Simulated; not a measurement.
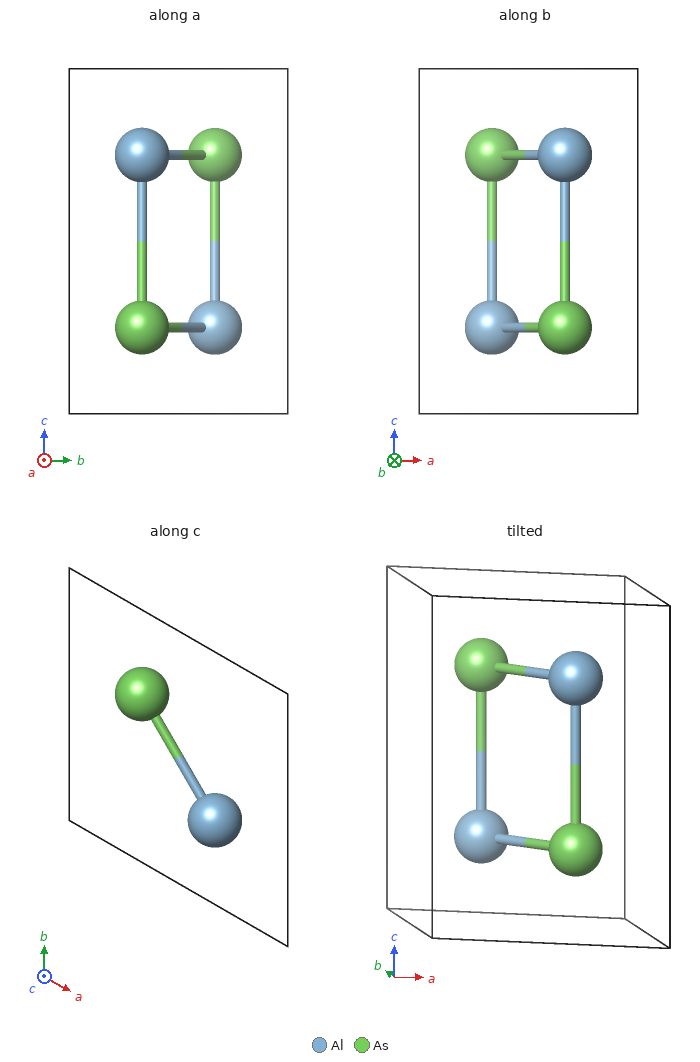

A ball-and-stick picture of a crystal structure, seen along the a axis, along the b axis, along the c axis and slightly off an axis. One conventional unit cell is framed, with atoms on its boundary repeated.

Lattice parameters: a = 4.2047 Å, b = 4.2047 Å, c = 5.7436 Å, α = 90.000°, β = 90.000°, γ = 120.000°.

> Convert the drawing into a CIF in P1 with every atom of the cell.

```cif
data_structure
_symmetry_space_group_name_H-M 'P 1'
_symmetry_Int_Tables_number 1
_cell_length_a 4.2047
_cell_length_b 4.2047
_cell_length_c 5.7436
_cell_angle_alpha 90.000
_cell_angle_beta 90.000
_cell_angle_gamma 120.000
_cell_volume 87.94
loop_
_atom_site_label
_atom_site_type_symbol
_atom_site_fract_x
_atom_site_fract_y
_atom_site_fract_z
_atom_site_occupancy
Al1 Al 0.3333 0.6667 0.2500 1
Al2 Al 0.6667 0.3333 0.7500 1
As1 As 0.6667 0.3333 0.2500 1
As2 As 0.3333 0.6667 0.7500 1
```

The starting point was a structure type filled with these elements by a generator (whether the compound takes this form wasn't checked). Relaxation method: DFT, r2SCAN, plane waves, PAW.

Run time: the r2SCAN relaxation behind this (4 atoms in its input) needed 54 s on 2 threads (processor not recorded). Launch command: `dft run input.yaml --threads 2 --pin off --max-ram 2211MiB --backend cpu --events-out ev --progress --plain --runs-dir out`. The program was a development build.
